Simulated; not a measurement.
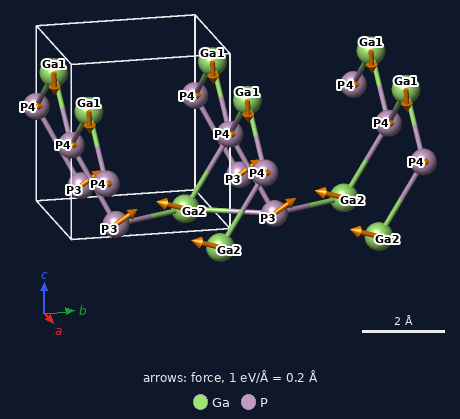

Starting geometry of crystalline GaP (a generated structure, set up in P1) (coarse preliminary run) with the computed forces as orange arrows. A ball-and-stick model of the cell of the calculation, repeated 2 × 2 × 1 with one cell outlined, seen slightly off an axis.

The calculation used DFT PBE, scalar-relativistic, plane waves, PAW.

Input
```yaml
crystal:
  lattice:
    - [3.9159801, 0.0, 0.0]
    - [-0.19067022, 4.05272141, 0.0]
    - [0.0, 0.0, 4.4585394]
  atoms:
    - { symbol: Ga, position: [0.5, 0.0, 0.84311998] }
    - { symbol: Ga, position: [0.868235, 0.748025, 0.09993] }
    - { symbol: P, position: [0.131765, 0.251975, 0.09993] }
    - { symbol: P, position: [0.0, 0.0, 0.53952998] }
basis:
  ecutwfc: 420
kpoints:
  mp_grid: { grid: [4, 4, 4] }
hamiltonian:
  xc: pbe
scf:
  occupations: { method: gaussian, width: 0.1 }
  lower_state_search: "off"
output:
  forces: true
  stress: true
  eigenvalues: true
relax:
  adjacent_minimum: "off"
  f_tol: 0.04
  max_steps: 70
  cell: { stress_tol: 0.4 }
```

Command:
```bash
dft run input.yaml --threads 1 --pin off --max-ram 2560MiB --backend cpu --events-out ev --progress --plain --runs-dir out
```

### What follows when this structure is relaxed?

It isn't relaxed: the largest force vector, on Ga2, is 4.04 eV/Å. The final displacements follow the starting forces only in part (cosine between the two patterns 0.68). P3 moves most relative to the cell: 0.64 Å roughly along [3 2 2]. Largest moves by element: P 0.64 Å, Ga 0.58 Å. The drawn cell changes as follows: a 3.916 → 3.763 Å (−3.9 %), b 4.057 → 4.681 Å (+15.4 %), c 4.459 → 4.699 Å (+5.4 %), α 90.0° → 89.7°, β 90.0° → 87.3°; the volume changes by +16.7 %. Some distances before and after: Ga2–P3 2.247 → 3.573 Å, Ga2–P3 (another image) 3.438 → 2.420 Å, P3–P4 2.739 → 3.669 Å, Ga2–P4 2.739 → 3.576 Å. Near contacts open: Ga2–P3 (2.25 → 3.57 Å). Among the angles between lasting bonds that change: Ga2–P4–P3 59.6° → 98.1°, P3–Ga1–P4 74.4° → 97.6°, P3–Ga1–P4 151.3° → 132.7°. The space group stays P1 (No. 1). After 11 accepted moves (14 points after the start) the energy has fallen by 663 meV per atom. The largest force component goes from 3.8 to 0.031 eV/Å. The pressure goes from 24.64 to −0.01 GPa. The line search rejected the trial step at point 9 of the run, counted from 0. The SCF was repeated twice at an unchanged geometry on a basis and grid sized afresh for the cell, which shifted the energy by 3.8 meV per atom at most. Cost: 2.1 min on 1 thread of Arm Neoverse V1 (shared host), peak memory 0.34 GiB.
